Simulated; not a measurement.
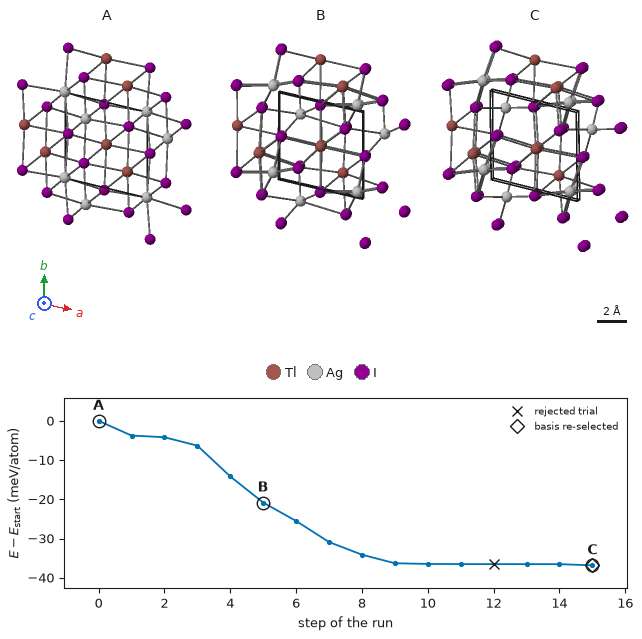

Frames of a relaxation of solid TlAgI2 (built on the MgZrN2-141 type type), marked on the history of the run. A ball-and-stick model of the cell of the calculation, reduced to other axes, seen along the c axis. Lengths and directions refer to the drawn axes.

Case: shaken.

Level of theory: DFT, PBEsol, plane waves, PAW. Set-up: plane-wave cutoff 420 eV; k-point mesh 4 × 4 × 4; occupations fermi dirac; smearing width 0.05 eV; no spin polarisation; cell and atoms relaxed; force threshold 0.01 eV/Å; at most 120 steps.

What happens along the run?

The energy falls by 36.8 meV per atom in 13 accepted moves (15 points after the start). The largest force component goes from 0.23 to 0.0038 eV/Å. The pressure goes from 0.72 to −0.02 GPa. The line search rejected the trial step at point 12 of the run, counted from 0. The SCF was repeated once at an unchanged geometry on a basis and grid sized afresh for the cell, which shifted the energy by 0.3 meV per atom at most. The largest move relative to the cell is that of an Ag atom, 0.86 Å along [−1 1 0]. By element the largest moves are Ag 0.86 Å, I 0.32 Å, Tl 0.30 Å. Cell: a 6.584 → 6.930 Å (+5.2 %), b 6.685 → 6.928 Å (+3.6 %), c 7.661 → 7.698 Å (+0.5 %), α 115.0° → 115.8°, β 115.4° → 116.1°, γ 90.7° → 91.7°. Volume +7.2 %. Near-neighbour distances that change, for instance: Ag–I 3.289 → 4.375 Å, Ag–I 3.353 → 4.396 Å, Ag–I 3.410 → 4.372 Å, Ag–I 3.345 → 2.785 Å. Near contacts open: Ag–I (3.29 → 4.38 Å), Ag–I (3.35 → 4.40 Å), Ag–I (3.36 → 4.39 Å). Among the angles between lasting bonds that change: I–Ag–I 178.4° → 132.1°, I–Ag–I 89.8° → 122.9°, I–Ag–I 92.3° → 122.9°. The space group (tolerance 0.01 Å) goes from P1 (No. 1) to Cc (No. 9). Energy changes below include the shifts from bases selected anew. From step 0 to 5: an Ag atom moves most (0.56 Å), volume +4.6 %, energy −20.8 meV per atom. From step 5 to 15: an Ag atom moves most (0.69 Å), volume +2.4 %, energy −16.0 meV per atom.

Run time: the PBEsol relaxation behind this (8 atoms in its input) took 4 min of wall time on 4 threads of Arm Neoverse V2, with a peak memory of 1.1 GiB. The command was `dft run input.yaml --threads 4 --pin off --max-ram 4608MiB --backend cpu --events-out ev --progress --plain --runs-dir out`. The host was shared, and the program was a development build.
